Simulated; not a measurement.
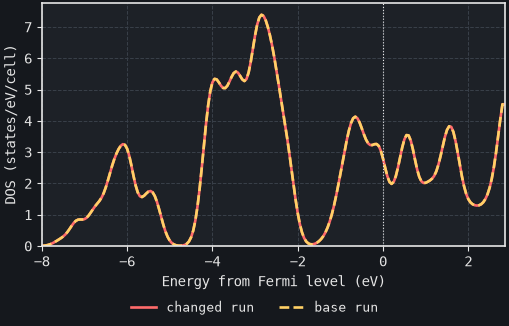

Densities of states of two runs on ZrHCl, space group Pmmn (No. 59), 6 atoms in the cell, each from its own Fermi level, built from the levels of each run's k mesh with Gaussians 0.4 eV wide, which blur the band edges.

Base run: DFT with PBE, PAW plane waves, no spin polarisation, 5×5×2 k mesh, 420 eV cutoff, Fermi-Dirac smearing of 0.068 eV.

The second run changes basis.ecutwfc from 420 eV to 40.4 Ry and scf.lower_state_search from the default to off.

What do the changes do to the electronic structure?

Answer. Almost nothing at this scale: the two curves lie nearly on top of each other. Both runs have no gap on their mesh. The free energy falls by 0.8 meV an atom.

On the base run: The structure was built from a prototype or by substitution, so it need not be a known phase. The atoms aren't at rest in this cell (largest force 3.2 eV/Å), so the relaxed material can differ.

Of two timed runs behind this (inputs of 6 atoms), the shorter needed 3.6 s of wall time and the longer 7 s, on one thread of Intel Xeon Platinum 8488C (Sapphire Rapids). The hosts were shared, so the times are rough. The program was a development build.
